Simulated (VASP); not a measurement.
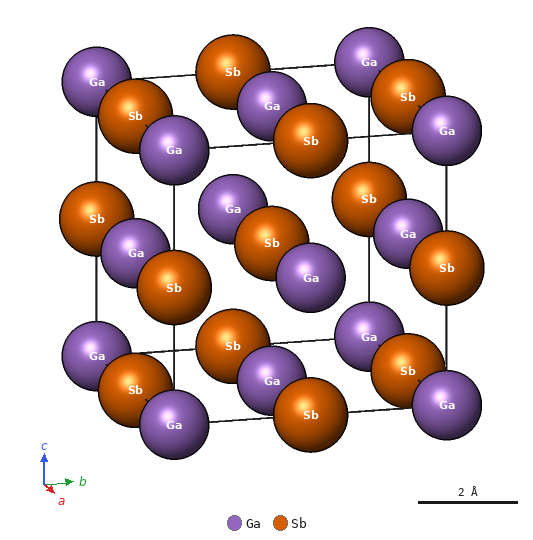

The image is a spheres-only drawing of a crystal, viewed slightly off an axis. Lines trace the edges of the conventional unit cell.

GaSb, space group Fm-3m (No. 225), a = 5.75 Å, b = 5.75 Å, c = 5.75 Å, α = 90.00°, β = 90.00°, γ = 90.00°.

Method used: VASP, DFT, PBE, plane waves, PAW. It ran with a cutoff energy of 520 eV, k-points about 0.24 Å⁻¹ apart, Fermi-Dirac smearing of 0.02 eV.

Is it conducting or gapped at this level?

A metal: bands cross the Fermi level.

How far is the cell from zero pressure?

The computed pressure is 1.7 GPa (compressed: it would expand).

It derives from a structure type filled with these elements by a generator (whether the compound takes this form wasn't checked). Earlier steps of the study, as a rule a relaxation of our own, may have changed the cell and positions, so they can lie some per cent off the listed ones. It was the input of a calculation with VASP.

The PBE single point behind this (2 atoms in its input) took 21 s on one MPI rank of Intel Xeon Platinum 8488C. Command: `mpirun -np 1 vasp_std`. The host was shared, so the time is rough.
